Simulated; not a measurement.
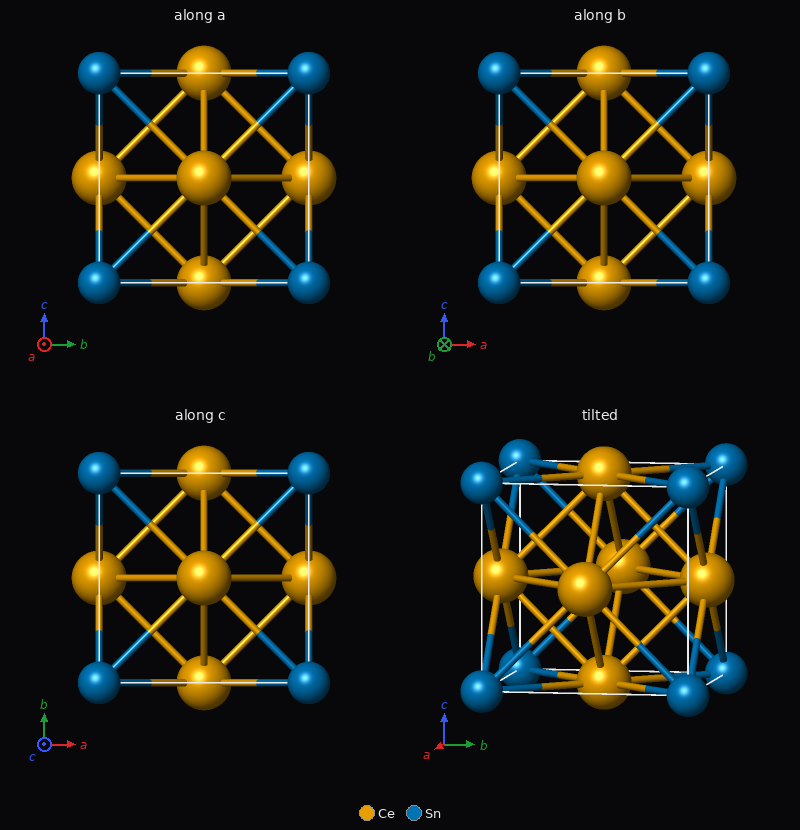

A ball-and-stick picture of a crystal structure, seen along the a axis, along the b axis, along the c axis and slightly off an axis. The box is the conventional unit cell; atoms on or close to its faces, edges and corners are drawn wherever they repeat.

Lattice parameters: a = 4.868 Å, b = 4.868 Å, c = 4.868 Å, α = 90.00°, β = 90.00°, γ = 90.00°. Put a along x and b in the xy plane.

Q: Reconstruct the structure as a POSCAR file.

A:
```
Ce Sn
1.0
     4.868    0.000    0.000
     0.000    4.868    0.000
     0.000    0.000    4.868
Ce Sn
3 1
Direct
  0.0000 0.5000 0.5000
  0.5000 0.5000 0.0000
  0.5000 0.0000 0.5000
  0.0000 0.0000 0.0000
```

Provenance: a structure type known for this compound. The cell was then strained or its atoms displaced on purpose. The program was used for an electronic-structure calculation on it.

At this level of theory the cell isn't at rest (stretched, at -5 GPa), so its distances can differ from those at equilibrium, the more so the softer the solid.

Timing: the PBEsol single point behind this (4 atoms in its input) took 19 s on 4 threads (processor not recorded). The program was a development build.
